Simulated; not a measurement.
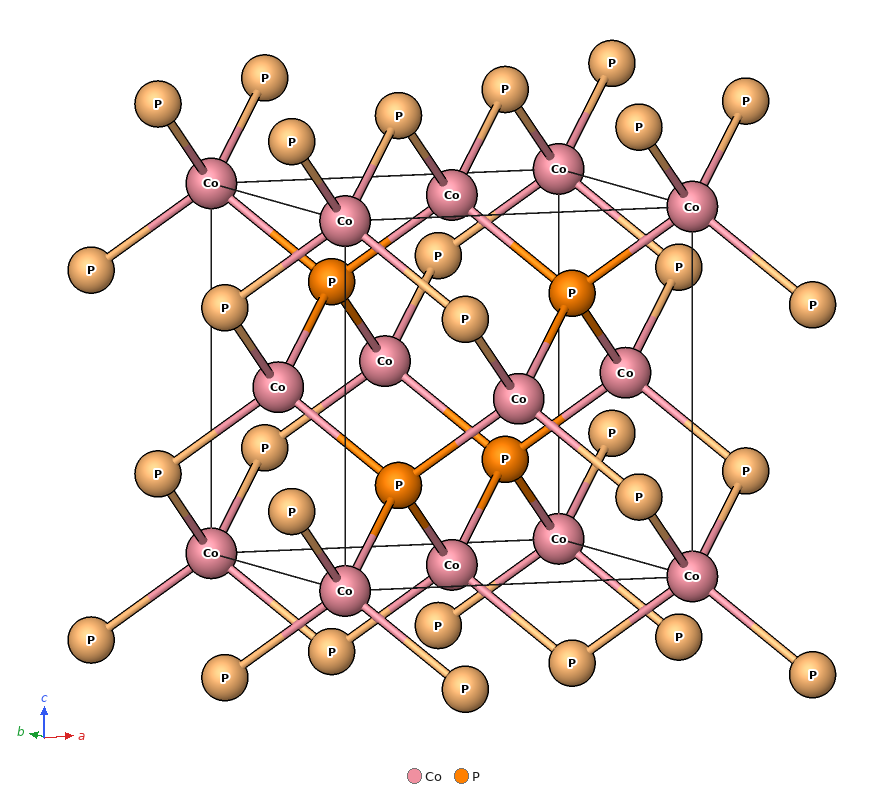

The crystal in a ball-and-stick representation, seen slightly off an axis. One conventional unit cell is outlined, and atoms on its boundary appear in each equivalent place. The first bonded neighbours in the surrounding cells are also shown, in fainter colours. Cell: a = 5.18 Å, b = 5.18 Å, c = 5.18 Å, α = 90.00°, β = 90.00°, γ = 90.00°.

The geometry is that of a generated cell, made by putting these elements into a known structure type (the compound may or may not exist in this form), without relaxation. It was run through an electronic-structure code as a DFT input.

Q: Explain the picture.

A: The material is CoP. The atoms follow space group F-43m (No. 216); the Bravais lattice is face-centred cubic. In terms of structure types, this is zinc blende (sphalerite type). The cell holds 8 atoms (4 Co, 4 P), Z = 4. Co bonds to four P in a tetrahedral arrangement at about 2.2 Å. The P atoms are each bonded to four Co in a tetrahedral arrangement at about 2.2 Å. The bonds build a three-dimensional framework.

Level of theory and settings: DFT, PAW plane waves, PBE+U, a 420 eV plane-wave basis, k-points about 0.24 Å⁻¹ apart, Fermi-Dirac smearing of 0.038 eV, U_eff = 6.47 eV on Co d, collinear spins.

Q: Which atoms carry magnetic moments in this run, and how do they order?

A: The state reached is ferromagnetic. Sizes: Co 1.6 μB; net moment 2.6 μB in the run's cell of 4 atoms.

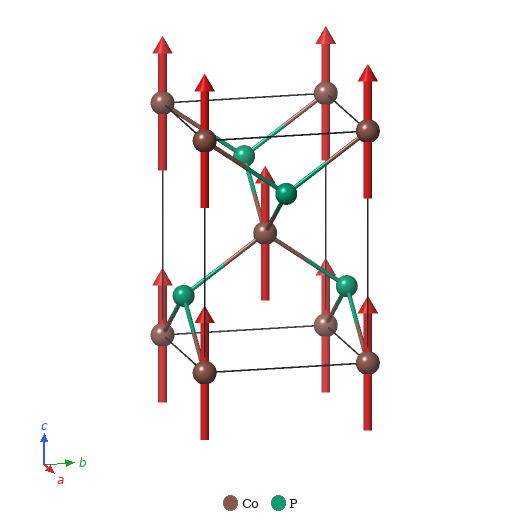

Site moments above 0.25 μB as arrows, small induced ones on non-metal atoms left out (red along the largest or up, blue against, purple across). The run's cell of 4 atoms is drawn, so axes and origin can differ from the first picture.

Q: What is the band gap, if any?

A: A metal: bands cross the Fermi level.

Q: What net charge does each kind of atom have (Bader)?

A: Co +0.35 e; P -0.35 e.

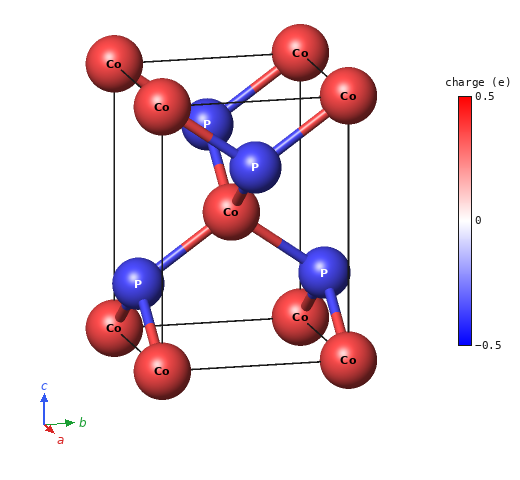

The atoms coloured by those charges. The run's cell of 4 atoms is drawn, so axes and origin can differ from the first picture.

Q: Does this geometry sit at a stationary point of the energy?

A: No. The largest force is 0.12 eV/Å, on Co and P. The pressure is 6.4 GPa, so the cell would expand.

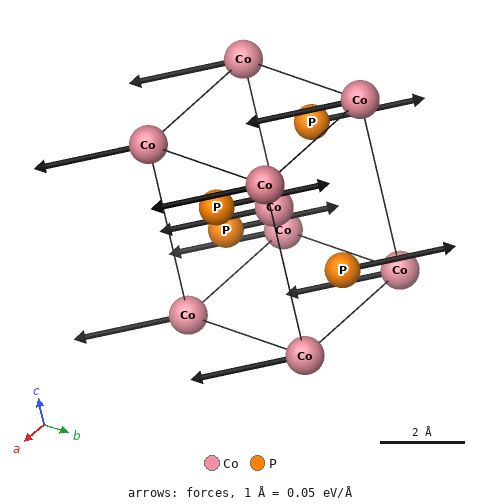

The forces as arrows. The run's cell of 4 atoms is drawn, so axes and origin can differ from the first picture.

The run behind this (4 atoms in its input) took 2.3 min on one thread (processor not recorded). The program was a development build.
